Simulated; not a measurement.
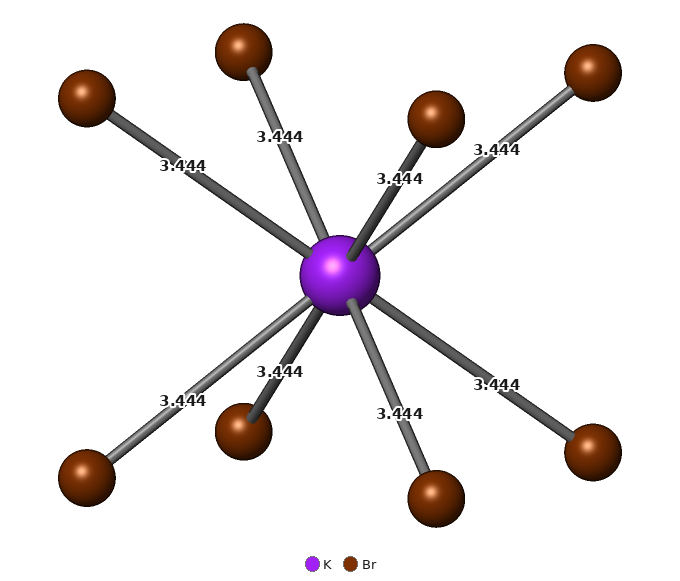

The surroundings of site K1 (at 0.000, 0.000, 0.000) in KBr in space group Pm-3m, with bond lengths in Å.

The cell is taken from the input geometry of an electronic-structure calculation (not necessarily at equilibrium); the starting structure was generated, so it need not be a known form of this composition.

```yaml
crystal:
  lattice:
    - [3.97632, 0.00000, 0.00000]
    - [0.00000, 3.97632, 0.00000]
    - [0.00000, 0.00000, 3.97632]
  atoms:
    - { symbol: K, position: [0.00000, 0.00000, 0.00000] }
    - { symbol: Br, position: [0.50000, 0.50000, 0.50000] }
```

Bond valence s = exp((R0 − d)/b), R0 fitted to published crystal structures with b = 0.37 Å; R0 in Å: K+–Br 2.661.

Calculate the bond-valence sum of K1 from the bonds drawn.

8 × 0.120 = 0.96 v.u., against a formal valence of 1: a close match.

And over the whole structure?

```json
{"site": "K1", "x, y, z": "0.000, 0.000, 0.000", "formal valence": "+1", "bond-valence sum": "0.96", "difference": "-0.04"}
{"site": "Br1", "x, y, z": "0.500, 0.500, 0.500", "formal valence": "−1", "bond-valence sum": "0.96", "difference": "-0.04"}
```

These sums include all anions within 5 Å. The global instability index (root mean square of the differences over all atoms) is 0.04 v.u.: little strain. The cell was not relaxed for this table, and a volume that is off by a few per cent shifts all sums together.

Run time: the r2SCAN single point behind this (2 atoms in its input) needed 4.7 s of wall time on 4 threads (processor not recorded). Command: `dft run input.yaml --threads 4 --pin off --max-ram 3686MiB --backend cpu --events-out ev --progress --plain --runs-dir out`. The program was a development build.
